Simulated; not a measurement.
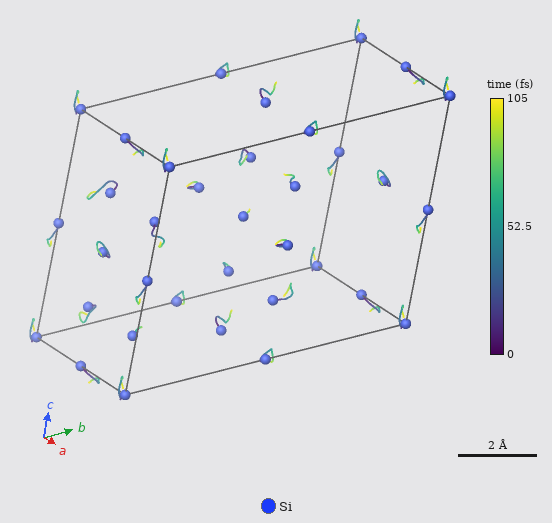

Molecular dynamics of a 16-atom cell of Si, 105 fs long. The cell was cut from the diamond crystal. Lines trace each atom's path, coloured by time; spheres stand at the starting positions. Seen slightly off an axis in the reduced simulation cell.

The calculation used an electronic-structure code, DFT LDA, scalar-relativistic, plane waves, PAW. Set-up: plane-wave cutoff 420 eV; k-point mesh 2 × 2 × 2; Fermi-Dirac smearing 0.36 eV; volume 1.05 times that of the reference cell; Langevin thermostat (NVT); set temperature 4200 K; time step 1.5 fs; friction 0.005 per fs.

**How do the atoms move?**

Root-mean-square distances from the starting positions over the second half, with the common drift of all atoms taken out: Si 0.43 Å. The run lasts only 105 fs, too short to tell vibration from diffusion.

Time and hardware: the LDA dynamics run behind this (16 atoms in its input) took 7 min of wall time on one thread of Intel Xeon Platinum 8259CL (Skylake/Cascade Lake), with a peak memory of 0.67 GiB. The host was shared, so the time is rough. The program was a development build.
